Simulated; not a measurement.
# Calculations on H4CO

**1. Relaxation**

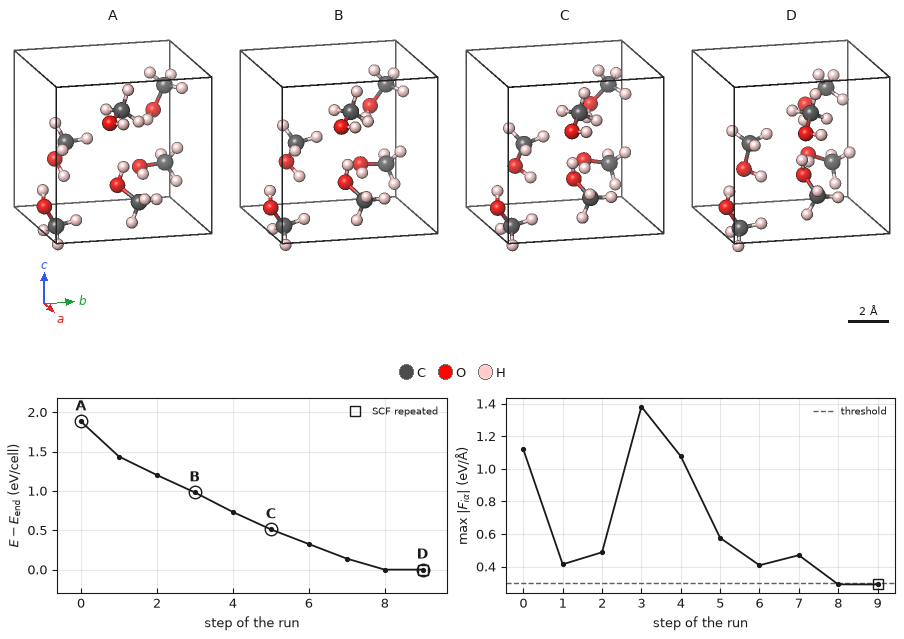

Frames of a relaxation of an amorphous cell of composition H₄CO, marked on the history of the run. A ball-and-stick model of the cell of the calculation, seen slightly off an axis.

The cell holds 6 CH3OH. The run prepares the start of a later molecular dynamics calculation, from a guessed geometry.

Level of theory: DFT r2SCAN-D3(BJ), scalar-relativistic, plane waves, PAW. Set-up: plane-wave cutoff 500 eV; k-point mesh 1 × 1 × 1; occupations fermi dirac; smearing width 0.02 eV; no spin polarisation; atoms relaxed in a fixed cell; force threshold 0.3 eV/Å; at most 15 steps.

What happens along the run?

Answer. The largest move is that of an O atom, 1.32 Å roughly along [−1 −3 1]. Largest moves by element: O 1.32 Å, H 1.20 Å, C 0.83 Å. The lattice vectors keep their values. Some distances before and after: C–O 1.423 → 1.438 Å, H–O 0.970 → 0.978 Å. Among the angles between lasting bonds that change: O–C–H 106.3° → 109.0°, C–O–H 107.4° → 105.0°. The energy falls by 1.882 eV per cell of the calculation in 8 accepted moves (9 points after the start). The largest force component left free by the constraints goes from 1.1 to 0.29 eV/Å. 1 step only repeated the SCF at the same geometry. The run took 3.3 min on 1 thread of Arm Neoverse V2, with other jobs on the host, peak memory 0.85 GiB. From step 0 to 3: an O atom moves most (0.50 Å), energy −0.902 eV per cell of the calculation. From step 3 to 5: an H atom moves most (0.39 Å), energy −0.469 eV per cell of the calculation. From step 5 to 9: O and H atoms move most (0.55 Å), energy −0.511 eV per cell of the calculation.

| step | E − E(0), meV/atom | largest force component, eV/Å | note |
| --- | --- | --- | --- |
| 0 | 0.00 | 1.1191 |  |
| 1 | -12.37 | 0.4146 |  |
| 2 | -18.91 | 0.4884 |  |
| 3 | -25.04 | 1.3817 |  |
| 4 | -31.95 | 1.0773 |  |
| 5 | -38.09 | 0.5766 |  |
| 6 | -43.26 | 0.4088 |  |
| 7 | -48.40 | 0.4703 |  |
| 8 | -52.29 | 0.2915 |  |
| 9 | -52.29 | 0.2911 | same geometry, SCF repeated |

Limits of the set-up: the program's low-accuracy preset was used; the periodic images lie only 8.1 Å apart, so the values are limited by the cell's size.

**2. Dynamics**

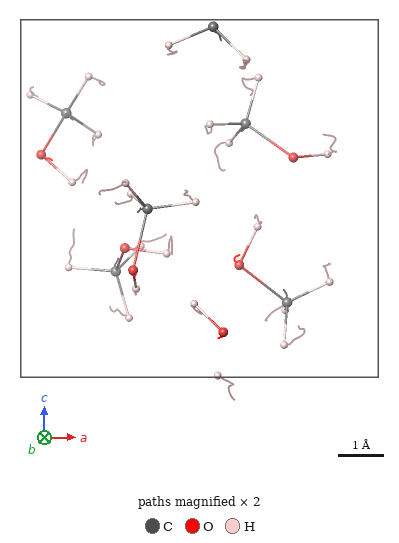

A Born-Oppenheimer molecular dynamics run of a periodic cell with 6 CH3OH at 0.611 g/cm³, 20 fs long. Lines trace each atom's path, in the colour of its element; spheres stand at the starting positions. The excursions are magnified 2 times. Seen along the b axis in the simulation cell.

These are results of DFT r2SCAN-D3(BJ), scalar-relativistic, plane waves, PAW, not measurements. Set-up: plane-wave cutoff 500 eV; k-point mesh 1 × 1 × 1; Fermi-Dirac smearing 0.02 eV; low-accuracy preset; Langevin thermostat (NVT); set temperature 400 K; time step 0.5 fs; friction 0.02 per fs.

Input
```yaml
accuracy: low
crystal:
  lattice:
    - [8.054832, 0.0, 0.0]
    - [0.0, 8.054832, 0.0]
    - [0.0, 0.0, 8.054832]
  atoms:
    - { symbol: C, position: [0.74511284, 0.60435399, 0.20919685] }
    - { symbol: O, position: [0.61112733, 0.55152456, 0.31360046] }
    - { symbol: H, position: [0.73673338, 0.53934545, 0.09031193] }
    - { symbol: H, position: [0.66255651, 0.52748149, 0.42099726] }
    - { symbol: H, position: [0.73988591, 0.73826057, 0.18790905] }
    - { symbol: H, position: [0.86388208, 0.57230835, 0.26634951] }
    - { symbol: C, position: [0.12730418, 0.82681551, 0.7386845] }
    - { symbol: O, position: [0.05715156, 0.71340783, 0.62244029] }
    - { symbol: H, position: [0.02722856, 0.90188784, 0.79012004] }
    - { symbol: H, position: [0.14410567, 0.67973028, 0.54543284] }
    - { symbol: H, position: [0.18985856, 0.76215435, 0.84081051] }
    - { symbol: H, position: [0.21656376, 0.91018284, 0.67900048] }
    - { symbol: C, position: [0.35437855, 0.27535933, 0.4709764] }
    - { symbol: O, position: [0.31425592, 0.248054, 0.29923505] }
    - { symbol: H, position: [0.29312062, 0.17801501, 0.54300623] }
    - { symbol: H, position: [0.32263526, 0.35567226, 0.24718948] }
    - { symbol: H, position: [0.48923293, 0.26962724, 0.48989188] }
    - { symbol: H, position: [0.30787939, 0.39583332, 0.51308415] }
    - { symbol: C, position: [0.53836367, 0.16110542, -0.01967995] }
    - { symbol: O, position: [0.56641839, 0.06601447, 0.12576754] }
    - { symbol: H, position: [0.63139876, 0.12502481, -0.11149528] }
    - { symbol: H, position: [0.48535387, 0.10711817, 0.20533095] }
    - { symbol: H, position: [0.41415918, 0.13834812, -0.07115905] }
    - { symbol: H, position: [0.55091478, 0.2947192, 0.00444639] }
    - { symbol: C, position: [0.62892148, 0.59201847, 0.70934931] }
    - { symbol: O, position: [0.76273613, 0.52433291, 0.61457303] }
    - { symbol: H, position: [0.52899332, 0.50081035, 0.70733217] }
    - { symbol: H, position: [0.85845276, 0.59778113, 0.62389535] }
    - { symbol: H, position: [0.66517393, 0.61324296, 0.83809207] }
    - { symbol: H, position: [0.58296436, 0.70792256, 0.65529428] }
    - { symbol: C, position: [0.26572598, 0.83002803, 0.29605424] }
    - { symbol: O, position: [0.29127302, 0.6667674, 0.36130006] }
    - { symbol: H, position: [0.13409785, 0.85885597, 0.30724314] }
    - { symbol: H, position: [0.40857083, 0.63782932, 0.34569296] }
    - { symbol: H, position: [0.33591479, 0.92226179, 0.36698319] }
    - { symbol: H, position: [0.30286568, 0.83855871, 0.16575005] }
basis:
  ecutwfc: 500.0
kpoints:
  mp_grid: { grid: [1, 1, 1] }
hamiltonian:
  xc: r2scan
  dispersion: d3bj
scf:
  occupations: { method: fermi_dirac, width: 0.02 }
  lower_state_search: "off"
md:
  timestep: 0.5
  n_steps: 40
  ensemble: nvt_langevin
  temperature: 400.0
  initial_velocities: maxwell_boltzmann
  seed: 401750
  friction: 0.02
```

Launched with:
```bash
dft run input.yaml --threads 1 --pin off --max-ram 3072MiB --backend cpu --events-out ev --progress --plain --runs-dir out
```

Q: What do the traces tell about the motion?

A: Root-mean-square distances from the starting positions over the second half, with the common drift of all atoms taken out: H 0.22 Å, C 0.13 Å, O 0.09 Å. The heavy atoms stay within a fraction of a molecule's size of their starting places; so short a run doesn't tell a liquid from a solid.

Limits of the set-up: the program's low-accuracy preset was used; the periodic images lie only 8.1 Å apart, so the values are limited by the cell's size.

The run took 10 min on 1 thread of Arm Neoverse V2 (shared host), peak memory 0.88 GiB.

**3. Dynamics**

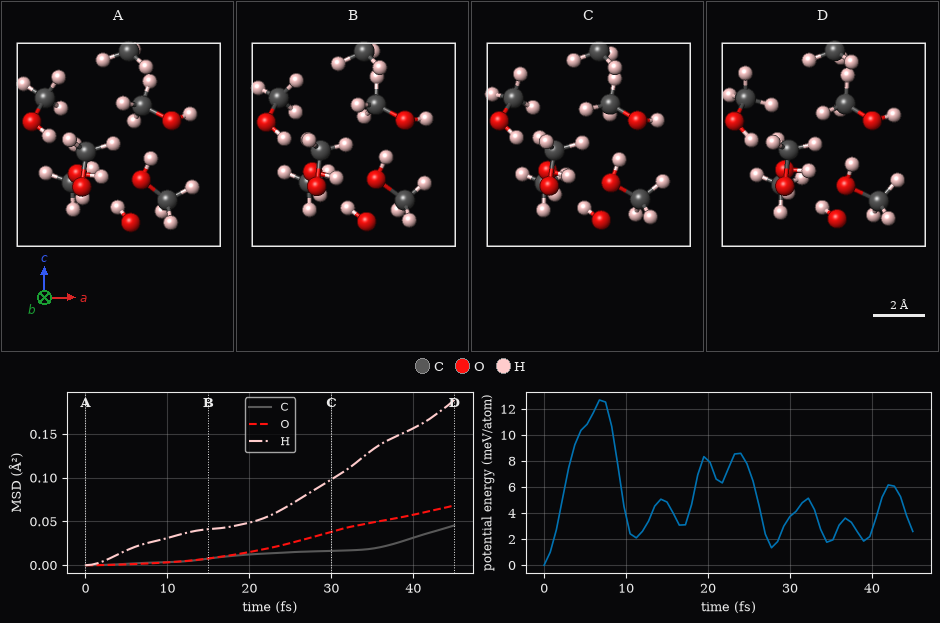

A Born-Oppenheimer molecular dynamics run of a periodic cell with 6 CH3OH at 0.611 g/cm³, 45 fs long. It starts from the last geometry of an earlier run, with fresh velocities. Frames (A at 0 fs, B at 15 fs, C at 30 fs, D at 45 fs) and the history of the run. A ball-and-stick model of the simulation cell, seen along the b axis.

These are results of DFT r2SCAN-D3(BJ), scalar-relativistic, plane waves, PAW, not measurements. Run with plane-wave cutoff 500 eV; k-point mesh 1 × 1 × 1; Fermi-Dirac smearing 0.02 eV; low-accuracy preset; Langevin thermostat (NVT); set temperature 400 K; time step 0.75 fs; friction 0.02 per fs.

The input:
```yaml
accuracy: low
crystal:
  lattice:
    - [8.054832, 0.0, 0.0]
    - [0.0, 8.054832, 0.0]
    - [0.0, 0.0, 8.054832]
  atoms:
    - { symbol: C, position: [0.7393196, 0.60608951, 0.22767536] }
    - { symbol: O, position: [0.61096862, 0.55130412, 0.32803253] }
    - { symbol: H, position: [0.75580472, 0.52007846, 0.11686533] }
    - { symbol: H, position: [0.65784166, 0.51880226, 0.43257719] }
    - { symbol: H, position: [0.71345725, 0.72778646, 0.17297198] }
    - { symbol: H, position: [0.86183017, 0.61219889, 0.29185413] }
    - { symbol: C, position: [0.13635806, 0.81828852, 0.72997744] }
    - { symbol: O, position: [0.0718903, 0.70467444, 0.61426934] }
    - { symbol: H, position: [0.0309773, 0.8696687, 0.80062418] }
    - { symbol: H, position: [0.1574031, 0.65738669, 0.54385942] }
    - { symbol: H, position: [0.20399441, 0.75564443, 0.83303446] }
    - { symbol: H, position: [0.214591, 0.91998777, 0.68033055] }
    - { symbol: C, position: [0.33903836, 0.27045348, 0.46603173] }
    - { symbol: O, position: [0.31840803, 0.24888618, 0.29358049] }
    - { symbol: H, position: [0.25692973, 0.17619247, 0.52595027] }
    - { symbol: H, position: [0.3219878, 0.35632401, 0.23968804] }
    - { symbol: H, position: [0.47314416, 0.26089129, 0.50602423] }
    - { symbol: H, position: [0.28499077, 0.38593358, 0.50176034] }
    - { symbol: C, position: [0.54919299, 0.15666338, -0.03906899] }
    - { symbol: O, position: [0.55860702, 0.07175351, 0.11764797] }
    - { symbol: H, position: [0.63410226, 0.08963416, -0.11600393] }
    - { symbol: H, position: [0.49467601, 0.13181872, 0.19264768] }
    - { symbol: H, position: [0.42259878, 0.16088049, -0.08233486] }
    - { symbol: H, position: [0.57379505, 0.29079774, -0.03010395] }
    - { symbol: C, position: [0.61485988, 0.60320001, 0.69280304] }
    - { symbol: O, position: [0.76083317, 0.53701723, 0.61927701] }
    - { symbol: H, position: [0.52147771, 0.50929612, 0.70490833] }
    - { symbol: H, position: [0.85119276, 0.5990849, 0.65190182] }
    - { symbol: H, position: [0.65270046, 0.65604096, 0.81260415] }
    - { symbol: H, position: [0.57568112, 0.70119434, 0.61720844] }
    - { symbol: C, position: [0.26882718, 0.84330687, 0.31430638] }
    - { symbol: O, position: [0.29638745, 0.67216121, 0.35795913] }
    - { symbol: H, position: [0.14092451, 0.87227587, 0.36089427] }
    - { symbol: H, position: [0.41473531, 0.6468243, 0.34345568] }
    - { symbol: H, position: [0.36981995, 0.91645968, 0.38320979] }
    - { symbol: H, position: [0.27551727, 0.87254111, 0.18156469] }
basis:
  ecutwfc: 500.0
kpoints:
  mp_grid: { grid: [1, 1, 1] }
hamiltonian:
  xc: r2scan
  dispersion: d3bj
scf:
  occupations: { method: fermi_dirac, width: 0.02 }
  lower_state_search: "off"
md:
  timestep: 0.75
  n_steps: 60
  ensemble: nvt_langevin
  temperature: 400.0
  initial_velocities: maxwell_boltzmann
  seed: 3659
  friction: 0.02
```

Launched with:
```bash
dft run input.yaml --threads 1 --pin off --max-ram 3072MiB --backend cpu --events-out ev --progress --plain --runs-dir out
```

> What happens in this trajectory?

Root-mean-square distances from the starting positions over the second half, with the common drift of all atoms taken out: H 0.35 Å, O 0.21 Å, C 0.15 Å. The heavy atoms stay within a fraction of a molecule's size of their starting places; so short a run doesn't tell a liquid from a solid. The mean temperature in the second half is 357 K (standard deviation 18 K). The potential energy in the second half lies on average 4.2 meV per atom above the first frame.

Limits of the set-up: the program's low-accuracy preset was used; the periodic images lie only 8.1 Å apart, so the values are limited by the cell's size.

Cost: 17 min on 1 thread of Arm Neoverse V2 (shared host), peak memory 0.92 GiB.
